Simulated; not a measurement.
## Energy of HfN along an even scaling of the cell

System: HfN (Pm-3m, 2 atoms in the cell).
Method: Kohn-Sham DFT of a periodic cell, LDA, built-in PAW, no spin polarisation.

The 5 runs differ only in the geometry, by an even scaling of the cell at fixed fractional positions. The structure was built on a prototype by a generator; it need not be a known phase.

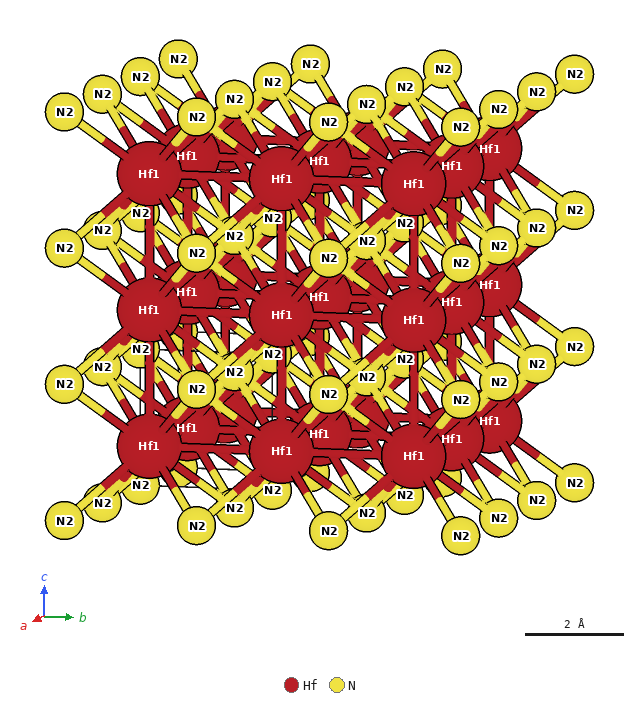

Figure 1. The structure of run 3 (ball-and-stick view of the cell of the calculation, repeated 3 × 3 × 3, seen slightly off an axis; atoms are numbered from 1 in the order of the input).

### Input of run 3
```yaml
crystal:
  lattice:
    - [2.82503, 0.0, 0.0]
    - [0.0, 2.82503, 0.0]
    - [0.0, 0.0, 2.82503]
  atoms:
    - { symbol: Hf, position: [0.5, 0.5, 0.5] }
    - { symbol: "N", position: [0.0, 0.0, 0.0] }
hamiltonian:
  xc: lda
  pseudopotentials: { kind: paw }
kpoints:
  mp_grid: { grid: [9, 9, 9] }
scf:
  occupations: { method: fermi_dirac, width: 0.05 }
output:
  forces: true
  stress: true
  eigenvalues: true
```

Command:
```bash
dft run input.yaml --threads 2 --pin off --max-ram 5632MiB --backend cpu --events-out ev --progress --plain --runs-dir out
```

Run 4 differs from it as follows:
```diff
-    - [2.82503, 0.0, 0.0]
-    - [0.0, 2.82503, 0.0]
-    - [0.0, 0.0, 2.82503]
+    - [2.8622057106, 0.0, 0.0]
+    - [0.0, 2.8622057106, 0.0]
+    - [0.0, 0.0, 2.8622057106]
```

### Results, with one run withheld

```csv
run,volume per atom (Å³),"free energy per atom, from the lowest run given (meV)",pressure (GPa)
1,10.597,0.00,−0.04
2,11.048,15.45,−10.52
3,11.273,33.37,−14.95
4,11.724,?,?
5,11.949,120.22,−25.58
```

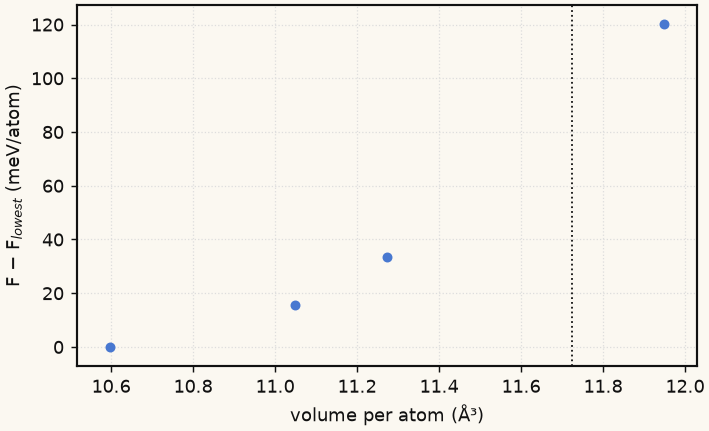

Figure 2. Free energy per atom of the runs given; the dotted line marks run 4.

Estimate the energy of run 4 from the others.

A quadratic polynomial in V^(−2/3) (the Birch–Murnaghan form), fitted to the 4 runs given, misses them by at most 0.01 meV per atom. With x = V^(−2/3) − 0.19977 Å⁻², it reads F = 26.849 − 7099.4 x + 4.6925e+05 x² (meV per atom). At run 4 it gives 86.36 meV per atom, and the run itself gives 86.42. The slope of the fit gives a pressure −dF/dV of −22.48 GPa there, and the run prints −22.43 GPa. The fit has no minimum inside this range.

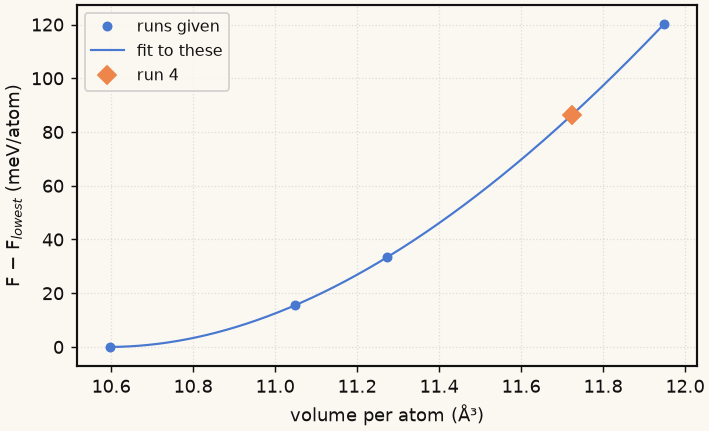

Figure 3. The fit and the withheld run.

### Output, shortened to warnings, some set-up lines, iterations and results (run 4)
```
Basis set: ecut = 420 eV, 461 PW (Γ)
Symmetry: 48 space group operations
k-points: 35 of 729
Initial density: superposition of atomic densities (neutral atoms: chi_scale 0, normalization atom), corrected by the library's trained network
[...]
SCF iter   1: F=—  HF=-15852.526753 eV  |F-HF|=—  |Δ(HF+E_count)|=         —  Δρ=7.06e-3  dr2=6.21e-3  ethr=1.77e-3  ⟨swp⟩=4.9  Hψ=2737  notcnv=0
SCF iter   2: F=—  HF=-15852.525220 eV  |F-HF|=—  |Δ(HF+E_count)|=   1.53e-3  Δρ=4.09e-3  dr2=2.15e-3  ethr=2.00e-5  ⟨swp⟩=1.8  Hψ=1043  notcnv=0
SCF iter   3: F=—  HF=-15852.524563 eV  |F-HF|=—  |Δ(HF+E_count)|=   6.57e-4  Δρ=2.76e-4  dr2=1.15e-5  ethr=6.93e-6  ⟨swp⟩=2.1  Hψ=1198  notcnv=0  defer=1
SCF iter   4: F=—  HF=-15852.524554 eV  |F-HF|=—  |Δ(HF+E_count)|=   9.03e-6  Δρ=2.29e-4  dr2=6.04e-6  ethr=3.71e-8  ⟨swp⟩=2.9  Hψ=1347  notcnv=0  defer=1
SCF iter   5: F=—  HF=-15852.524550 eV  |F-HF|=—  |Δ(HF+E_count)|=   3.15e-6  Δρ=6.67e-5  dr2=5.07e-7  ethr=1.95e-8  ⟨swp⟩=2.0  Hψ=1149  notcnv=0  defer=1
SCF iter   6: F=-15852.524551 eV  HF=-15852.524551 eV  |F-HF|=3.21e-9  |Δ(HF+E_count)|=   1.45e-7  Δρ=1.69e-5  dr2=2.73e-8  ethr=3.23e-10  ⟨swp⟩=5.6  Hψ=2868  notcnv=0
SCF 1 converged in 6 iterations: F = -15852.524551 eV  dr2 = 2.73e-8
SCF converged after 6 iterations
Free energy (F): -15852.524551 eV
Harris-Foulkes:  -15852.524551 eV  (|F-HF|=3.21e-9)
Internal energy: -15852.513307 eV  (E = F + TS)
E sigma→0 (E₀):  -15852.518929 eV
Entropy (-TS):   -0.011244 eV (-5.622 meV/atom)
Fermi energy:    21.898790 eV
--- Per-component energies (eV) ---
  E_band       = 153.126940
  E_kinetic    = 553.242919
  E_local      = -4801.250578  (includes V_loc(G=0)·N_el)
  E_nonlocal   = -1186.407005
  E_hartree    = 2266.680468
  E_xc         = -357.287305
  E_vxc        = -343.054099  (∫ρ·V_xc dr)
  E_paw        = -6802.389291  (= ΣΔE_a)
  E_vpaw       = 1397.246253  (= ΣTr[D̂ρ^β])
  E_aug_tail   = 0.000087  (compensation charges beyond the density's cutoff)
  E_ewald      = -5527.639888
  E_core_change = 2.537287  (= ΣΔE_core)
  E_smearing   = -0.011244  (= −TS)
  E_closure    = -0.000000  (closes the sum)
  Σ components = -15852.524551   (vs F -15852.524551, Δ=0.00e0)
--- Forces (eV/Å), atoms counted from 1 ---
  atom   1  Hf     0.00000000    -0.00000000     0.00000000
  atom   2  N     -0.00000000     0.00000000    -0.00000000
  max |Σ_I F_I| component: 2.72e-29 eV/Å
--- Stress (GPa, compression-positive) ---
      -22.429176       0.000000       0.000000
        0.000000     -22.429176       0.000000
        0.000000       0.000000     -22.429176
  P = ⅓ Tr σ = -22.4292 GPa (-224.292 kbar)
```

Notes: Spin–orbit coupling is left out, which matters for Hf. The cell holds an odd number of electrons but the run has no spin polarisation.

Cost: 5 timed runs behind this (LDA single point; inputs of 2 atoms) needed 0.75 to 0.9 s of wall time each (median 0.8 s), on 2 threads of Intel Xeon at 2.7 GHz. The hosts were shared, and the program was a development build.
